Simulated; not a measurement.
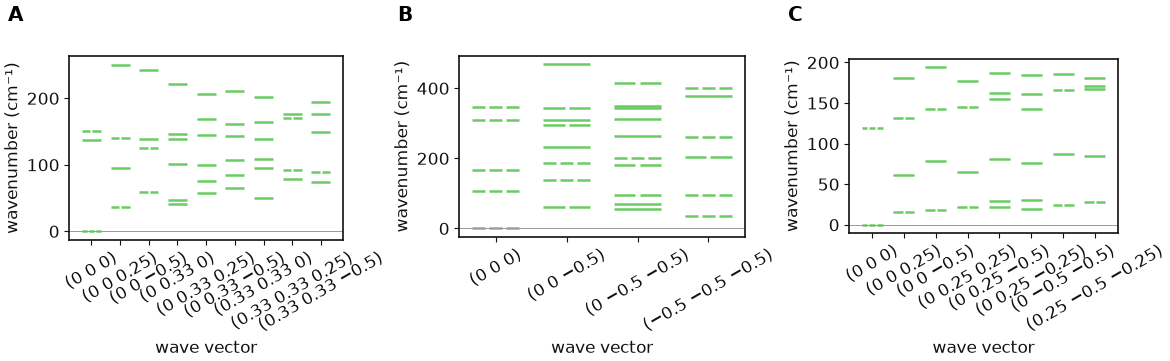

Each panel shows the phonon frequencies at several wave vectors (in fractions of the reciprocal vectors of the given cell) for one of these solids: AgCl, F-43m (No. 216), 27.8 Å³/atom; BaLiF₃, Pm-3m (No. 221), 13.1 Å³/atom; BaS, P-6m2 (No. 187), 32.8 Å³/atom.

Method: harmonic phonon frequencies at the irreducible points of a q mesh with atoms at rest in the given cell, q in fractions of the reciprocal cell vectors, no long-range term at q = 0, imaginary frequencies are negative, the first points where there are many; plane waves with PAW datasets. Level: PBE, no spin polarisation.

Q: Which panel belongs to which solid?

A: A is BaS (modes from 0.0 to 250.8 cm⁻¹); B is BaLiF₃ (modes from 0.0 to 468.2 cm⁻¹); C is AgCl (modes from 0.0 to 194.3 cm⁻¹).

For AgCl, limits of the calculation: vibrations at or below zero.

For BaS, limits of the calculation: response not fully shown to be converged on the k mesh.

Time and hardware: 3 timed runs behind this (PBE phonon) took 4.1 to 5.8 min of wall time each, on one thread of Arm Neoverse V2. The hosts were shared, so the times are rough. The program was a development build.
